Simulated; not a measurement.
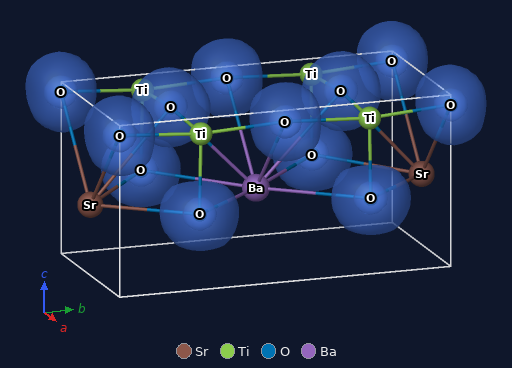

BaSrTi2O6. Isosurface of the ELF at 0.7 (blue), seen slightly off an axis. Core shells and regions of very low density are left out. Sticks mark near contacts.

Space group Pmm2; a cell that goes back to a database of computed crystals (as listed there, or changed since), not necessarily the ambient phase; started from the tetragonal perovskite A host prototype, which need not be the ambient phase; computed without spin polarisation.

Method: DFT, PBEsol, plane waves, PAW.

Core electrons are frozen (PAW), and the valence fields are smoothed inside the atomic spheres.

```
CELL_PARAMETERS angstrom
3.92324 0.00000 0.00000
0.00000 7.84242 0.00000
0.00000 0.00000 3.96962
ATOMIC_POSITIONS crystal
Sr 0.50000 0.00000 0.41145
Ti 0.00000 0.75453 0.90883
O 0.50000 0.75716 0.93700
O 0.00000 0.00000 0.94222
O 0.00000 0.75814 0.44019
Ba 0.50000 0.50000 0.42077
Ti 0.00000 0.24547 0.90883
O 0.50000 0.24284 0.93700
O 0.00000 0.50000 0.93355
O 0.00000 0.24186 0.44019
```

> Identify the bonds, lone pairs and shells in this picture.

The ELF exceeds this value in six regions wrapped around O (the valence shell of each), counted in one cell of 10 atoms. Any copies at cell faces, edges or corners count once. Along the contacts the grid gives the following. Ti–O (1.86 Å): the ELF peaks at about 0.80 in the valence shell of O, 0.6 Å from its nucleus, and is about 0.25 at the midpoint: no shared electron pair shows on this line. Sr–O (2.68 Å): the ELF is about 0.05 at the midpoint (a largely ionic contact).

> Does the calculation give a band gap?

It is gapped, with a Kohn–Sham gap of 1.9 eV at the computed k-points (the band edges may lie off the mesh, which would make the gap smaller).

Cost: the PBEsol relaxation behind this (10 atoms in its input) took 2.9 min on 2 threads of AMD EPYC 7R13 (Zen 3), with a peak memory of 0.6 GiB. The command was `dft run input.yaml --threads 2 --pin off --max-ram 20275MiB --backend cpu --events-out ev --progress --plain --runs-dir out`. The machine was shared, and the program was a development build.
